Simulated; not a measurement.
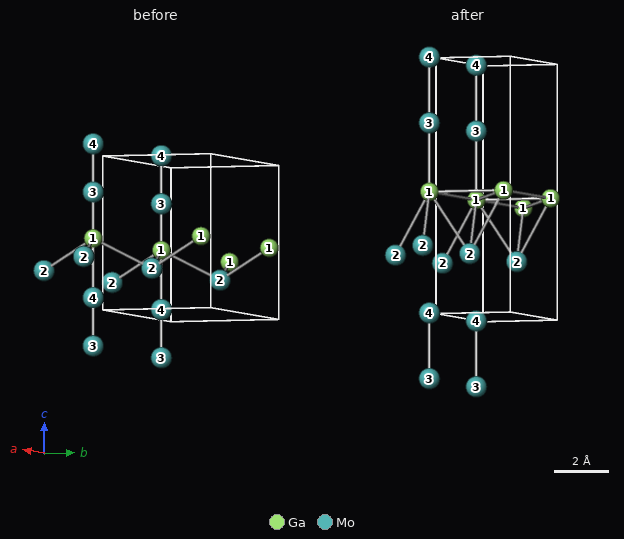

The structure of crystalline GaMo3 (a generated structure, set up in P3m1) (coarse preliminary run) before (left) and after (right) a relaxation, at one scale.

A ball-and-stick model of the cell of the calculation, repeated 2 × 1 × 1 with one cell outlined, seen from a free direction.

These are results of DFT PBE, scalar-relativistic, plane waves, PAW, not measurements. Settings: plane-wave cutoff 420 eV; k-point mesh 6 × 6 × 4; occupations gaussian; smearing width 0.1 eV; no spin polarisation; cell and atoms relaxed; force threshold 0.04 eV/Å; at most 70 steps.

Summarise the run.

Over 20 accepted moves (25 points after the start) the energy falls by 15.382 eV per cell of the calculation. Largest force component: 24 eV/Å at the start, 0.0072 eV/Å at the end. Pressure: 57.08 GPa at the start and 0.03 GPa at the end. The line search rejected the trial steps at points 10, 19 of the run, counted from 0. At 3 points the geometry stayed and the basis and grid were re-selected for the new cell (energy shift of 0.984 eV per cell of the calculation at most each time). The atom that moves furthest relative to the cell is Ga1 (0.43 Å along +c). By element the largest moves are Ga 0.43 Å, Mo 0.42 Å. The volume changes by −21.2 %, with a = b 4.079 → 2.809 Å (−31.1 %), c 5.812 → 9.658 Å (+66.2 %). Near-neighbour distances that change, for instance: Ga1–Mo4 2.241 → 4.575 Å, Ga1–Ga1 4.079 → 2.809 Å, Mo2–Mo2 4.079 → 2.809 Å, Ga1–Mo3 1.750 → 2.600 Å. Near contacts open, among them: Ga1–Mo4 (2.24 → 4.58 Å). Among the angles between lasting bonds that change: Mo2–Ga1–Mo2 105.5° → 60.8°, Ga1–Mo2–Ga1 105.5° → 60.8°, Mo2–Ga1–Mo3 113.2° → 144.2°. The space group stays P3m1 (No. 156). The run took 3.1 min on 1 thread of Arm Neoverse V2, with other jobs on the host, peak memory 0.35 GiB.
